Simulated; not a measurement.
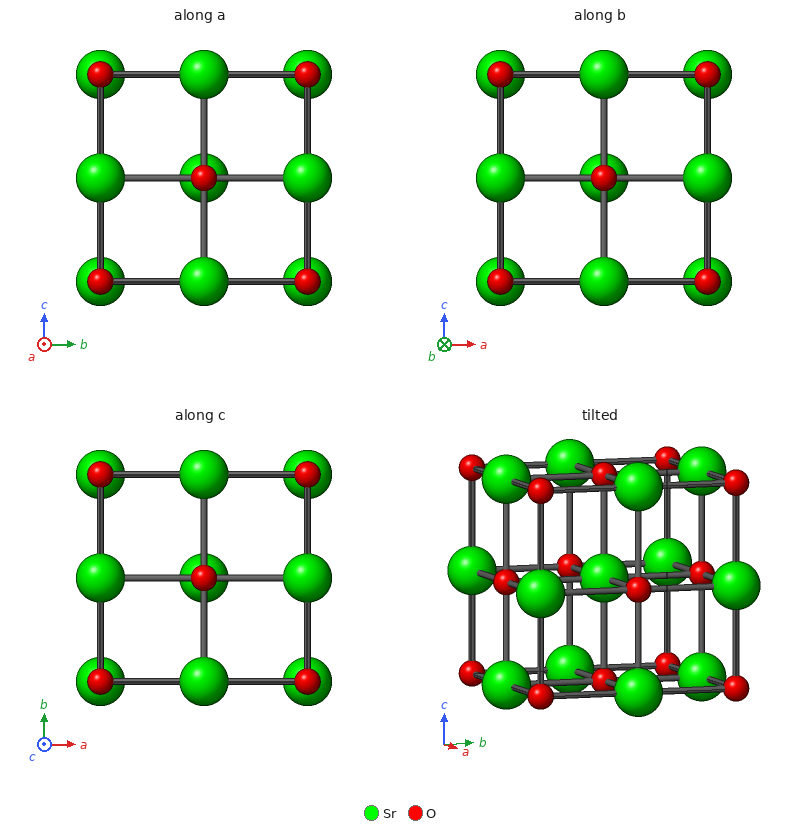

Crystal structure, ball-and-stick style, seen along the a axis, along the b axis, along the c axis and slightly off an axis. The lines enclose the conventional unit cell; boundary atoms appear with their images.

Lattice parameters: a = 5.194 Å, b = 5.194 Å, c = 5.194 Å, α = 90.00°, β = 90.00°, γ = 90.00°.

Put the structure into a table of Wyckoff sites.

Answer. Space group Fm-3m (No. 225).
```
atom  site       x       y       z
  Sr    4b  0.5000  0.0000  0.0000
   O    4a  0.0000  0.0000  0.0000
```

The model was built from a structure type filled with these elements by a generator (whether the compound takes this form wasn't checked). The geometry was optimised with DFT PBE, scalar-relativistic, plane waves, PAW.

Cost: the PBE cell relaxation behind this (2 atoms in its input) took 1.5 s of wall time on 8 threads of Arm Neoverse V2, with a peak memory of 0.3 GiB. The host was shared, and the program was a development build.
